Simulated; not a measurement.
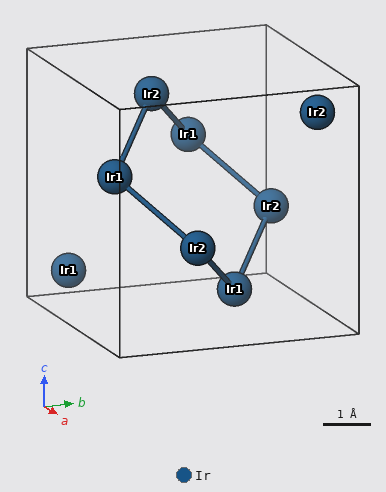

Figure 1. The structure as given in the input (ball-and-stick view of the cell 4 times as large as that of the calculation, set on its symmetry axes, seen slightly off an axis; atoms are numbered from 1 in the order of the input). Near neighbours in the crystal (not all of them lie inside the picture): Ir has 4 Ir at 2.41 Å.

# What a change does: single-point calculation on Ir

System: Ir (Fd-3m, 2 atoms in the cell).
Method of run 1: DFT, HSE06, plane waves (420 eV) with PAW, scalar-relativistic, no spin polarisation.

The geometry comes from this level: PBE. Text and figures count atoms from 1; the logs count them from 0 in places.

## Input file, run 1
```yaml
crystal:
  lattice:
    - [0.0, 2.7850764218, 2.7850764218]
    - [2.7850764218, 0.0, 2.7850764218]
    - [2.7850764218, 2.7850764218, 0.0]
  atoms:
    - { symbol: Ir, position: [0.125, 0.125, 0.125] }
    - { symbol: Ir, position: [0.875, 0.875, 0.875] }
hamiltonian:
  xc: hse06
  pseudopotentials:
    kind: paw
    paw:
      Ir: "pseudopotentials/Ir.paw"
basis:
  ecutwfc: 420
  fft_grid_basis: typed
kpoints:
  mp_grid: { grid: [5, 5, 5], shift: [0, 0, 0] }
magnetization:
  spin_polarized: false
scf:
  occupations: { method: fermi_dirac, width: 0.1 }
```

Launched with:
```bash
dft run input.yaml --threads 4 --pin off --max-ram 8192MiB --backend cpu --events-out ev --progress --plain --runs-dir out
```

Hardware: 4 threads of Arm Neoverse V2, 24 GiB of memory available, shared host.

## Output, shortened to warnings, some set-up lines, iterations and results (run 1)
```
Basis set: ecut = 420 eV, 869 PW (Γ)
Symmetry: 48 space group operations
k-points: 10 of 125
Initial density: superposition of atomic densities (neutral atoms: chi_scale 0, normalization atom), corrected by the library's trained network
[...]
SCF iter   1: F=—  HF=-23868.633357 eV  |F-HF|=—  |Δ(HF+E_count)|=         —  Δρ=1.02e-2  dr2=1.06e-2  ethr=1.77e-3  ⟨swp⟩=7.0  Hψ=817  notcnv=0
SCF iter   2: F=—  HF=-23868.635416 eV  |F-HF|=—  |Δ(HF+E_count)|=   2.06e-3  Δρ=4.88e-3  dr2=2.43e-3  ethr=3.11e-5  ⟨swp⟩=2.7  Hψ=425  notcnv=0
SCF iter   3: F=—  HF=-23868.636562 eV  |F-HF|=—  |Δ(HF+E_count)|=   1.15e-3  Δρ=7.44e-4  dr2=2.84e-4  ethr=7.16e-6  ⟨swp⟩=3.0  Hψ=434  notcnv=0
SCF iter   4: F=—  HF=-23868.636485 eV  |F-HF|=—  |Δ(HF+E_count)|=   7.76e-5  Δρ=1.34e-4  dr2=3.63e-6  ethr=1.04e-8  ⟨swp⟩=3.0  Hψ=939  notcnv=0
SCF iter   5: F=—  HF=-23868.636492 eV  |F-HF|=—  |Δ(HF+E_count)|=   7.03e-6  Δρ=3.01e-5  dr2=2.97e-7  ethr=1.04e-8  ⟨swp⟩=3.1  Hψ=499  notcnv=0
[... 10 lines ...]
SCF 2 stopped early in 7 iterations: F = -23871.474834 eV  dr2 = 3.79e-6
SCF iter   1: F=—  HF=-23871.474668 eV  |F-HF|=—  |Δ(HF+E_count)|=         —  Δρ=7.06e-5  dr2=6.66e-7  ethr=7.48e-7  ⟨swp⟩=3.4  Hψ=532  notcnv=0
SCF iter   2: F=—  HF=-23871.474671 eV  |F-HF|=—  |Δ(HF+E_count)|=   2.65e-6  Δρ=3.58e-5  dr2=1.54e-7  ethr=1.83e-9  ⟨swp⟩=3.2  Hψ=544  notcnv=0
SCF iter   3: F=-23871.474671 eV  HF=-23871.474671 eV  |F-HF|=3.17e-9  |Δ(HF+E_count)|=   9.15e-8  Δρ=1.48e-5  dr2=2.53e-8  ethr=4.29e-10  ⟨swp⟩=2.7  Hψ=412  notcnv=0
SCF 3 converged in 3 iterations: F = -23871.474671 eV  dr2 = 2.53e-8
hybrid outer 2: dexx = +7.468e-7 eV, tail = 8.60e-8 eV, Δε = 3.81e-3 eV (about 1.68e-4 eV left of the loop's levels)
hybrid SCF converged: 2 outer / 10 inner (+7 warm-up), last move |dexx| = 7.47e-7 eV, tail = 8.60e-8 eV
Stability not checked: this state was not tested for a lower state beside it, because the functional holds exact exchange (a hybrid, or Hartree-Fock), whose exchange loop this test does not read (fock_operator; see scf.lower_state_search)
Free energy (F): -23871.474668 eV
Frozen-core exchange: fock
Harris-Foulkes:  -23871.474668 eV  (|F-HF|=3.17e-9)
Internal energy: -23871.433220 eV  (E = F + TS)
E sigma→0 (E₀):  -23871.453944 eV
Entropy (-TS):   -0.041448 eV (-20.724 meV/atom)
Fermi energy:    15.085004 eV
--- Per-component energies (eV) ---
  E_band       = -590.501807
  E_kinetic    = 1237.717140
  E_local      = -3657.118745  (includes V_loc(G=0)·N_el)
  E_nonlocal   = 151.053965
  E_hartree    = 1406.387625
  E_xc         = -422.815363
  E_vxc        = -469.627562  (∫ρ·V_xc dr)
  E_exx        = -112.913053  (= α·E_x^exact, valence–valence)
  E_paw        = -18444.831640  (= ΣΔE_a)
  E_vpaw       = -439.474488  (= ΣTr[D̂ρ^β])
  E_aug_tail   = 0.000119  (compensation charges beyond the density's cutoff)
  E_ewald      = -4024.511976
  E_core_change = -4.401292  (= ΣΔE_core)
  E_smearing   = -0.041448  (= −TS)
  E_closure    = -0.000000  (closes the sum)
  Σ components = -23871.474668   (vs F -23871.474668, Δ=3.64e-12)
  guard bands above this table: 1 of the run's 21 bands, where the rule asks 2: the bands that hold charge and the lowest empty level above them stay in the table. The solve was not asked for them (output.publish_guard_bands: true or output.eigenvalues: true publishes all)
```

Run 2 used a changed input.

## The two runs side by side

```csv
quantity,run 1,run 2
outcome,converged,converged
free energy per atom (eV),−11935.7373,−11934.3199
"energy per atom, smearing taken to zero (eV)",−11935.7270,−11934.3022
SCF iterations,17,6
irreducible k-points,10,10
plane waves at Γ,869,869
```

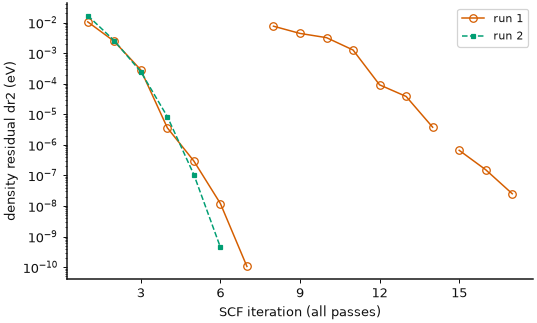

Figure 2. Convergence of the two runs: density residual dr2 against the SCF iteration. A break in a curve parts two SCF passes. Run 1 takes 17 iterations in all, and run 2 takes 6.

What was changed in the input?

The change (lines with − go, lines with + come):
```diff
-  xc: hse06
+  xc: pbe
```

The total energies belong to different methods, so their difference says nothing on which is more stable or more accurate. The functional changes from HSE06 to PBE. The SCF takes 6 iterations against 17.

## Output (run 2)
```
Engine: dft, aarch64-unknown-linux-gnu
Pseudopotentials: kind: paw
Pseudopotential: Ir, paw, valence charge 17, recommended cutoff 420 eV (normal), [file]
Functional definition: PBE
  parameter kappa = 0.804
  parameter beta = 0.06672455060314922
  exchange = pbe_x(kappa = kappa, mu = beta*pi^2/3)
  correlation = pbe_c(beta = beta)
Crystal: 2 atoms, lattice volume = 43.206 Å³
Basis set: ecut = 420 eV, 869 PW (Γ)
Bands: 21, of which v1, the nominal top of the filled ones, is band 17 counted from 1 (16 counted from 0)
Symmetry: 48 space group operations
Space group: Fd-3m (ITA 227), of the structure as read, at distance tolerance 3.5e-5 Å
k-points: 10 of 125
Non-local potential: Ir, projectors of the file, l = 0: 3, l = 1: 2, l = 2: 2, l = 3: 1
PAW form: soft (Blöchl's): semilocal exchange-correlation on the pseudo side does not see the compensation charge
PAW one-centre angular grid: Ir, 590 points (default); XC on 64 Gauss nodes
Initial density: superposition of atomic densities (neutral atoms: chi_scale 0, normalization atom), corrected by the library's trained network
Initial wavefunctions: pseudopotential atomic-orbital guess
Functional: x = pbe(κ = 0.804, μ = 0.2195149727645171), c = pbe(β = 0.06672455060314922)
SCF iter   1: F=—  HF=-23868.637675 eV  |F-HF|=—  |Δ(HF+E_count)|=         —  Δρ=1.08e-2  dr2=1.70e-2  ethr=1.77e-3  ⟨swp⟩=5.5  Hψ=867  notcnv=0
preconditioner: auto → LDOS  [metal: Δε(μ)=0.234 eV  Ē_g=6.423 eV  σ=0.100 eV  W_gap=0.49  n_scr=14 (ndim 8)  ℏωp=24.0 eV  f_vac=0.022  D(μ)=2.05/eV (n_scr^D=14)  β→1.0]
SCF iter   2: F=—  HF=-23868.640385 eV  |F-HF|=—  |Δ(HF+E_count)|=   2.71e-3  Δρ=2.90e-3  dr2=2.56e-3  ethr=5.01e-5  ⟨swp⟩=2.1  Hψ=410  notcnv=0
SCF iter   3: F=—  HF=-23868.639844 eV  |F-HF|=—  |Δ(HF+E_count)|=   5.42e-4  Δρ=7.74e-4  dr2=2.47e-4  ethr=7.53e-6  ⟨swp⟩=2.0  Hψ=371  notcnv=0
SCF iter   4: F=—  HF=-23868.639777 eV  |F-HF|=—  |Δ(HF+E_count)|=   6.68e-5  Δρ=1.48e-4  dr2=8.44e-6  ethr=7.26e-7  ⟨swp⟩=2.0  Hψ=299  notcnv=0
SCF iter   5: F=—  HF=-23868.639790 eV  |F-HF|=—  |Δ(HF+E_count)|=   1.30e-5  Δρ=1.77e-5  dr2=1.07e-7  ethr=2.48e-8  ⟨swp⟩=2.2  Hψ=317  notcnv=0
SCF iter   6: F=-23868.639790 eV  HF=-23868.639790 eV  |F-HF|=5.02e-10  |Δ(HF+E_count)|=   9.78e-8  Δρ=1.30e-6  dr2=4.50e-10  ethr=2.94e-10  ⟨swp⟩=2.2  Hψ=424  notcnv=0
SCF 1 converged in 6 iterations: F = -23868.639790 eV  dr2 = 4.50e-10
  greatest PAW one-centre occupation: 1.000 electrons in one spin orbital (limit 2), on the Ir atom at site 1 (counted from 0), in its partial waves of l = 0
SCF converged after 6 iterations
Free energy (F): -23868.639790 eV
Harris-Foulkes:  -23868.639790 eV  (|F-HF|=5.02e-10)
Internal energy: -23868.569095 eV  (E = F + TS)
E sigma→0 (E₀):  -23868.604443 eV
Entropy (-TS):   -0.070695 eV (-35.347 meV/atom)
Fermi energy:    15.304978 eV
--- Per-component energies (eV) ---
  E_band       = -516.327619
  E_kinetic    = 1238.440297
  E_local      = -3659.809144  (includes V_loc(G=0)·N_el)
  E_nonlocal   = 148.635819
  E_hartree    = 1407.792653
  E_xc         = -531.664290
  E_vxc        = -594.312596  (∫ρ·V_xc dr)
  E_paw        = -18447.452573  (= ΣΔE_a)
  E_vpaw       = -464.867823  (= ΣTr[D̂ρ^β])
  E_aug_tail   = 0.000119  (compensation charges beyond the density's cutoff)
  E_ewald      = -4024.511976
  E_smearing   = -0.070695  (= −TS)
  E_closure    = 0.000000  (closes the sum)
  Σ components = -23868.639790   (vs F -23868.639790, Δ=0.00e0)
```

For both runs: Spin–orbit coupling is left out, which matters for Ir.

Timing: of two timed runs behind this (inputs of 2 atoms), the shorter took 0.24 s of wall time and the longer 4 s, on 4 threads of Arm Neoverse V2. The machines were shared with other jobs. The program was a development build.
